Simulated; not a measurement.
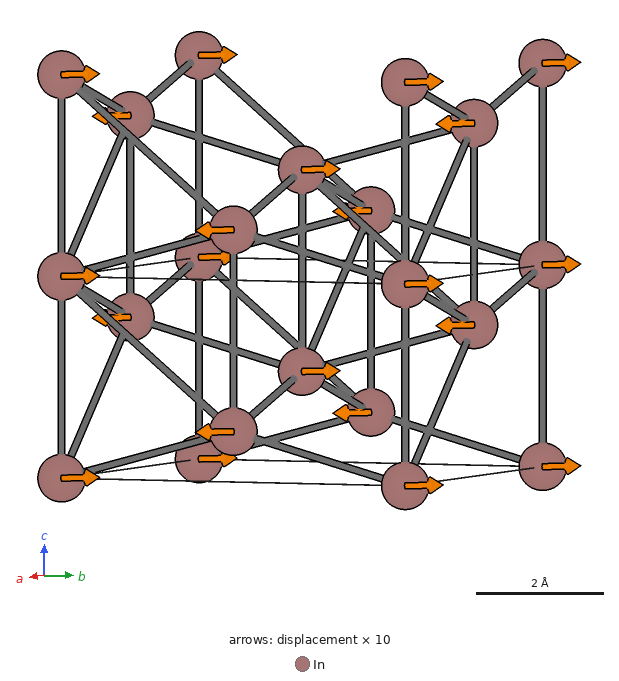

This is a relaxation of crystalline In (a generated structure, set up in I4_1/amd). The starting structure is drawn; orange arrows show the displacements (the part carried along by the change of the cell is left out), 10 times their true length.

Style: ball-and-stick. Shown: the conventional cell (2 times the calculation's cell), repeated 1 × 1 × 2 with one cell outlined, from a free direction. Lengths and directions refer to the drawn axes.

Phase: beta-Sn type.

Level of theory: DFT, BLYP, plane waves (420 eV) with PAW, scalar-relativistic. (plane-wave cutoff 420 eV; k-point mesh 11 × 11 × 8; occupations fermi dirac; smearing width 0.1 eV; no spin polarisation; cell and atoms relaxed; force threshold 0.01 eV/Å; at most 60 steps)

Describe the change and its energy.

Over 22 accepted moves (26 points after the start) the energy falls by 96.9 meV per atom. Largest force component: 0.00053 eV/Å at the start, 0.0043 eV/Å at the end. The pressure goes from 5.52 to 0.00 GPa. The line search rejected the trial steps at points 9, 20 of the run, counted from 0. The SCF was repeated twice at an unchanged geometry on a basis and grid sized afresh for the cell, which shifted the energy by 2.7 meV per atom at most. The largest moves relative to the cell, 0.067 Å, are those of In atoms. The volume changes by +16.6 %, with a = b 5.859 → 6.558 Å (+11.9 %), c 3.199 → 3.284 Å (+2.6 %), α 90.0° → 75.5°, β 90.0° → 75.5°, γ 90.0° → 100.1°. Near-neighbour distances that change, for instance: In–In 3.037 → 3.481 Å, In–In 3.786 → 3.480 Å, In–In 3.037 → 3.282 Å, In–In 3.199 → 3.284 Å. Among the angles between lasting bonds that change: In–In–In 94.0° → 72.4°, In–In–In 74.7° → 90.0°, In–In–In 105.3° → 90.0°. The space group (tolerance 0.01 Å) goes from I4_1/amd (No. 141) to Cmcm (No. 63).

The BLYP relaxation behind this (2 atoms in its input) needed 1.8 min on 2 threads (processor not recorded). The program was a development build.
